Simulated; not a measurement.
## TmAs: a changed input and its effect

System: TmAs (Pm-3m, 2 atoms in the cell).
Method of run A: DFT PBE, scalar-relativistic, plane waves, PAW, no spin polarisation.

The structure was built on a prototype by a generator; it need not be a known phase. Text and figures count atoms from 1; the logs count them from 0 in places.

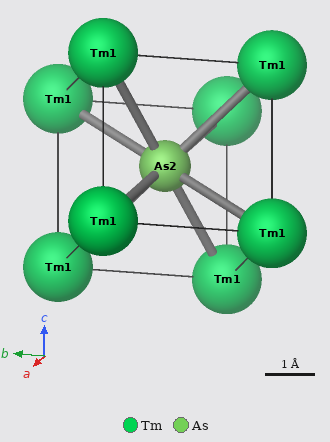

Figure 1. The input geometry (ball-and-stick view of the cell of the calculation, seen at an oblique angle; atoms are numbered from 1 in the order of the input). An atom can appear more than once, as a periodic image.

### Input file, run A
```yaml
crystal:
  lattice:
    - [3.5768350687, 0.0, 0.0]
    - [0.0, 3.5768350687, 0.0]
    - [0.0, 0.0, 3.5768350687]
  atoms:
    - { symbol: Tm, position: [0.0, 0.0, 0.0] }
    - { symbol: As, position: [0.5, 0.5, 0.5] }
basis:
  ecutwfc: 420
  ecutrho_ratio: 4
kpoints:
  mp_grid: { grid: [10, 10, 10] }
hamiltonian:
  xc: pbe
scf:
  occupations: { method: gaussian, width: 0.05 }
output:
  forces: true
  stress: true
  eigenvalues: true
```

Command:
```bash
dft run input.yaml --threads 2 --pin off --max-ram 2662MiB --backend cpu --events-out ev --progress --plain --runs-dir out
```

Hardware: 2 threads of Arm Neoverse V2, 24 GiB of memory available, shared host.

### Output, shortened to warnings, some set-up lines, iterations and results (run A)
```
Basis set: ecut = 420 eV, 895 PW (Γ), exchange–correlation on 48×48×48 points (8 copies of the dense FFT grid, shifted against one another)
Symmetry: 48 space group operations
k-points: 56 of 1000
Initial density: superposition of atomic densities (neutral atoms: chi_scale 0, normalization atom), corrected by the library's trained network
[...]
SCF iter   1: F=—  HF=-17769.382959 eV  |F-HF|=—  |Δ(HF+E_count)|=         —  Δρ=8.13e-3  dr2=1.55e-2  ethr=1.77e-3  ⟨swp⟩=5.6  Hψ=5812  notcnv=0
SCF iter   2: F=—  HF=-17769.379608 eV  |F-HF|=—  |Δ(HF+E_count)|=   3.35e-3  Δρ=4.64e-3  dr2=7.11e-3  ethr=4.07e-5  ⟨swp⟩=2.0  Hψ=2677  notcnv=0  defer=1
SCF iter   3: F=—  HF=-17769.380765 eV  |F-HF|=—  |Δ(HF+E_count)|=   1.16e-3  Δρ=2.31e-3  dr2=1.24e-3  ethr=1.87e-5  ⟨swp⟩=1.2  Hψ=1299  notcnv=0  defer=1
SCF iter   4: F=—  HF=-17769.380139 eV  |F-HF|=—  |Δ(HF+E_count)|=   6.27e-4  Δρ=6.15e-4  dr2=1.97e-4  ethr=3.26e-6  ⟨swp⟩=1.3  Hψ=1369  notcnv=0  defer=1
SCF iter   5: F=—  HF=-17769.380148 eV  |F-HF|=—  |Δ(HF+E_count)|=   9.01e-6  Δρ=3.12e-4  dr2=4.80e-5  ethr=5.17e-7  ⟨swp⟩=2.0  Hψ=1562  notcnv=0  defer=1
SCF iter   6: F=—  HF=-17769.380136 eV  |F-HF|=—  |Δ(HF+E_count)|=   1.15e-5  Δρ=5.41e-5  dr2=4.92e-7  ethr=1.26e-7  ⟨swp⟩=2.2  Hψ=1954  notcnv=0  defer=1
SCF iter   7: F=—  HF=-17769.380138 eV  |F-HF|=—  |Δ(HF+E_count)|=   1.61e-6  Δρ=4.89e-5  dr2=1.01e-6  ethr=2.63e-10  ⟨swp⟩=9.3  Hψ=8206  notcnv=0
SCF iter   8: F=—  HF=-17769.380137 eV  |F-HF|=—  |Δ(HF+E_count)|=   2.82e-7  Δρ=1.29e-5  dr2=5.84e-8  ethr=2.63e-10  ⟨swp⟩=5.2  Hψ=7558  notcnv=0
SCF iter   9: F=-17769.380137 eV  HF=-17769.380137 eV  |F-HF|=2.82e-9  |Δ(HF+E_count)|=   3.32e-8  Δρ=2.37e-6  dr2=3.96e-9  ethr=1.54e-10  ⟨swp⟩=6.1  Hψ=6176  notcnv=0
SCF 1 converged in 9 iterations: F = -17769.380137 eV  dr2 = 3.96e-9
SCF converged after 9 iterations
Free energy (F): -17769.380137 eV
Harris-Foulkes:  -17769.380137 eV  (|F-HF|=2.82e-9)
Internal energy: -17769.368713 eV  (E = F + TS)
E sigma→0 (E₀):  -17769.374425 eV
Entropy (-TS):   -0.011424 eV (-5.712 meV/atom)
Fermi energy:    13.131671 eV
--- Per-component energies (eV) ---
  E_band       = -122.013892
  E_kinetic    = 457.353564
  E_local      = -7262.877436  (includes V_loc(G=0)·N_el)
  E_nonlocal   = 827.151858
  E_hartree    = 3279.147639
  E_xc         = -246.517563
  E_vxc        = -276.324862  (∫ρ·V_xc dr)
  E_paw        = -9403.566634  (= ΣΔE_a)
  E_vpaw       = -425.614027  (= ΣTr[D̂ρ^β])
  E_aug_tail   = -0.000010  (compensation charges beyond the density's cutoff)
  E_ewald      = -5420.060132
  E_smearing   = -0.011424  (= −TS)
  E_closure    = -0.000000  (closes the sum)
  Σ components = -17769.380137   (vs F -17769.380137, Δ=0.00e0)
--- Forces (eV/Å), atoms counted from 1 ---
  atom   1  Tm    -0.00000000     0.00000000     0.00000000
  atom   2  As     0.00000000    -0.00000000     0.00000000
  max |Σ_I F_I| component: 4.60e-31 eV/Å
--- Stress (GPa, compression-positive) ---
       -0.847780      -0.000000       0.000000
        0.000000      -0.847780       0.000000
        0.000000       0.000000      -0.847780
  P = ⅓ Tr σ = -0.8478 GPa (-8.478 kbar)
```

The input of run B differs as follows (lines with − go, lines with + come):
```diff
-    - [3.5768350687, 0.0, 0.0]
-    - [0.0, 3.5768350687, 0.0]
-    - [0.0, 0.0, 3.5768350687]
+    - [3.5775715476, 0.0, 0.0]
+    - [0.0, 3.5775715476, 0.0]
+    - [0.0, 0.0, 3.5775715476]
+  hubbard: { sites: [{ species: Tm, l: f, u_eff: 1.0 }], double_counting: amf }
-  eigenvalues: true
```

What does this change do to the results?

The total energies belong to different models, so their difference says nothing on which is more stable or more accurate. The pressure goes from −0.85 to −1.07 GPa. The SCF takes 18 iterations against 9. On the same kind of shared host run B took about 1.8 times as long. The two runs start from different initial densities, which also moves the count.

### Output, shortened to warnings, some set-up lines, iterations and results (run B)
```
Basis set: ecut = 420 eV, 895 PW (Γ), exchange–correlation on 48×48×48 points (8 copies of the dense FFT grid, shifted against one another)
Symmetry: 48 space group operations
k-points: 56 of 1000
Initial density: superposition of atomic densities (chi_scale 0.1, normalization cell, long waves kept (reshape's long-wave potential 0.00 eV rms))
[...]
SCF iter   1: F=—  HF=-17774.694914 eV  |F-HF|=—  |Δ(HF+E_count)|=         —  Δρ=2.97e-1  dr2=3.56e1  ethr=3.10e-3  ⟨swp⟩=5.6  Hψ=5390  notcnv=0
SCF iter   2: F=—  HF=-17820.096602 eV  |F-HF|=—  |Δ(HF+E_count)|=    4.54e1  Δρ=1.99e0  dr2=1.17e3  ethr=3.10e-3  ⟨swp⟩=8.4  Hψ=5286  notcnv=0  defer=31  recentre
SCF iter   3: F=—  HF=-17771.529067 eV  |F-HF|=—  |Δ(HF+E_count)|=    4.86e1  Δρ=2.53e-1  dr2=2.47e1  ethr=3.10e-3  ⟨swp⟩=6.0  Hψ=4969  notcnv=0  defer=23
SCF iter   4: F=—  HF=-17770.130690 eV  |F-HF|=—  |Δ(HF+E_count)|=    1.40e0  Δρ=1.65e-1  dr2=1.14e1  ethr=3.10e-3  ⟨swp⟩=3.1  Hψ=2551  notcnv=0  defer=5
SCF iter   5: F=—  HF=-17769.744480 eV  |F-HF|=—  |Δ(HF+E_count)|=   3.86e-1  Δρ=1.11e-1  dr2=3.16e0  ethr=3.10e-3  ⟨swp⟩=3.3  Hψ=2666  notcnv=0  defer=6
[... 9 lines ...]
SCF iter  15: F=—  HF=-17769.444882 eV  |F-HF|=—  |Δ(HF+E_count)|=   1.87e-5  Δρ=6.53e-5  dr2=1.04e-6  ethr=5.18e-7  ⟨swp⟩=2.0  Hψ=1988  notcnv=0  defer=1
SCF iter  16: F=—  HF=-17769.444881 eV  |F-HF|=—  |Δ(HF+E_count)|=   2.77e-7  Δρ=1.95e-4  dr2=1.46e-5  ethr=2.73e-9  ⟨swp⟩=2.6  Hψ=2662  notcnv=0  defer=1
SCF iter  17: F=—  HF=-17769.444881 eV  |F-HF|=—  |Δ(HF+E_count)|=   3.56e-7  Δρ=3.26e-5  dr2=3.95e-7  ethr=2.73e-9  ⟨swp⟩=2.2  Hψ=1730  notcnv=0  defer=1
SCF iter  18: F=-17769.444881 eV  HF=-17769.444881 eV  |F-HF|=5.01e-8  |Δ(HF+E_count)|=   4.13e-8  Δρ=1.49e-5  dr2=7.76e-8  ethr=2.63e-10  ⟨swp⟩=4.9  Hψ=6413  notcnv=0
SCF 1 converged in 18 iterations: F = -17769.444881 eV  dr2 = 7.76e-8
SCF converged after 18 iterations
Free energy (F): -17769.444881 eV
Harris-Foulkes:  -17769.444881 eV  (|F-HF|=5.01e-8)
Internal energy: -17769.435638 eV  (E = F + TS)
E sigma→0 (E₀):  -17769.440259 eV
Entropy (-TS):   -0.009243 eV (-4.622 meV/atom)
Fermi energy:    13.121919 eV
--- Per-component energies (eV) ---
  E_band       = -123.801880
  E_kinetic    = 457.553521
  E_local      = -7262.274547  (includes V_loc(G=0)·N_el)
  E_nonlocal   = 825.678242
  E_hartree    = 3277.842787
  E_xc         = -246.637449
  E_vxc        = -276.478456  (∫ρ·V_xc dr)
  E_hubbard    = -0.101078  (on-site DFT+U / exact-exchange correction)
  E_vhub       = -0.202115  (the Hubbard potential's part of the band-sum identity)
  E_paw        = -9402.552742  (= ΣΔE_a)
  E_vpaw       = -423.789773  (= ΣTr[D̂ρ^β])
  E_aug_tail   = -0.000013  (compensation charges beyond the density's cutoff)
  E_ewald      = -5418.944358
  E_smearing   = -0.009243  (= −TS)
  E_closure    = 0.000000  (closes the sum)
  Σ components = -17769.444881   (vs F -17769.444881, Δ=0.00e0)
DFT+U double counting: amf (around mean field; hamiltonian.hubbard.double_counting)
--- Forces (eV/Å), atoms counted from 1 ---
  atom   1  Tm    -0.00000000     0.00000000    -0.00000000
  atom   2  As     0.00000000    -0.00000000    -0.00000000
  max |Σ_I F_I| component: 1.84e-30 eV/Å
--- Stress (GPa, compression-positive) ---
       -1.070038       0.000000       0.000000
       -0.000000      -1.070038       0.000000
        0.000000       0.000000      -1.070038
  P = ⅓ Tr σ = -1.0700 GPa (-10.700 kbar)
Occupation matrices written to [file]
```

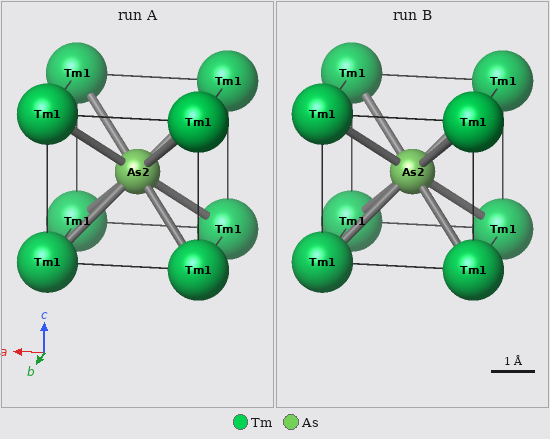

Figure 2. The two input geometries at one scale (ball-and-stick view of the cell of the calculation, seen at an oblique angle). The atoms keep their places relative to the cell (all moves are under 0.005 Å). The volume changes by +0.1 %, with a = b = c 3.577 → 3.578 Å (0.0 %).

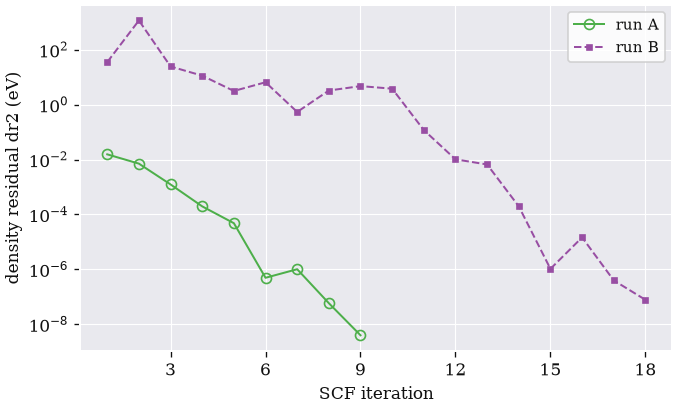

Figure 3. Convergence of the two runs: density residual dr2 against the SCF iteration. Run A takes 9 iterations in all, and run B takes 18.

### The two runs side by side

| quantity | run A | run B |
| --- | --- | --- |
| outcome | converged | converged |
| free energy per atom (eV) | −8884.6901 | −8884.7224 |
| energy per atom, smearing taken to zero (eV) | −8884.6872 | −8884.7201 |
| gap on the mesh (eV) | 0.00 | – |
| pressure (GPa) | −0.85 | −1.07 |
| volume per atom (Å³) | 22.88 | 22.89 |
| largest force (eV/Å) | 0.000 | 0.000 |
| SCF iterations | 9 | 18 |
| irreducible k-points | 56 | 56 |
| plane waves at Γ | 895 | 895 |
| wall time (shared host) | 2.3 s | 4.2 s |

For run A: The f shell of Tm is treated without spin polarisation, U or localised f states, so volume, moduli and energies can differ much from those of the real material. For run B: These settings are looser than, or depart from, a standard set-up, so the numbers are not reference values for this system. The f shell of Tm is treated without spin polarisation or localised f states, so volume, moduli and energies can differ much from those of the real material. DFT+U on an f shell has many self-consistent states, and spin–orbit coupling is left out here.
